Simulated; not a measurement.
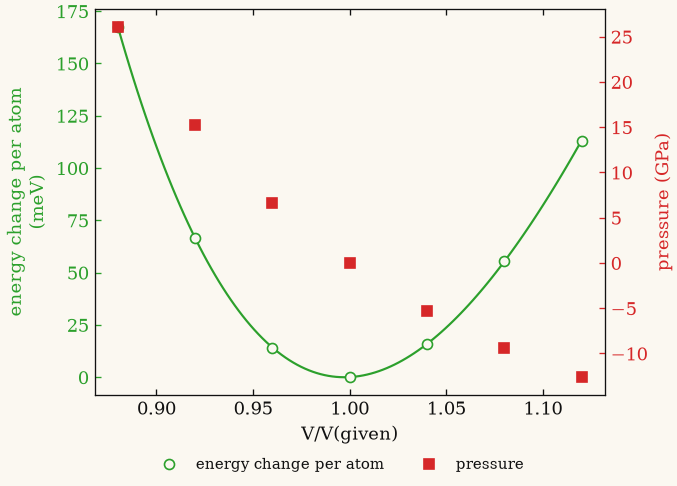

The plot gives the computed energy change per atom and pressure against V/V(given) for Rh, space group Fd-3m (No. 227).

Cell as given: a = 3.844 Å, b = 3.844 Å, c = 3.844 Å, α = 60.00°, β = 60.00°, γ = 60.00°; 2 atoms.

Computed with an electronic-structure code: plane-wave DFT, scalar-relativistic PAW made under PBE with cores redone for the functional, no dispersion; the given relaxed cell is scaled uniformly, energy at zero smearing counts from the unscaled cell, pressure at the given Fermi-Dirac smearing is positive in compression. Level: PBEsol, no spin polarisation.

- wave cutoff: 420 eV
- smearing width: 0.1 eV
- k mesh: 11×11×11

V(given) is 20.08 Å³/atom.

### What equilibrium volume and bulk modulus follow from the curve?

A third-order Birch–Murnaghan fit gives V0 = 20.03 Å³/atom, B0 = 151 GPa and B′ = 5.0.

### What does the pressure do across the range?

It falls from 26.10 GPa at V/V(given) 0.88 to −12.63 GPa at 1.12, and changes sign near 1.00.

Cost: 7 timed runs behind this (PBEsol equation of state; inputs of 2 atoms) needed 1.1 to 1.8 s of wall time each (median 1.3 s), on 2 threads (processor not recorded). The program was a development build.
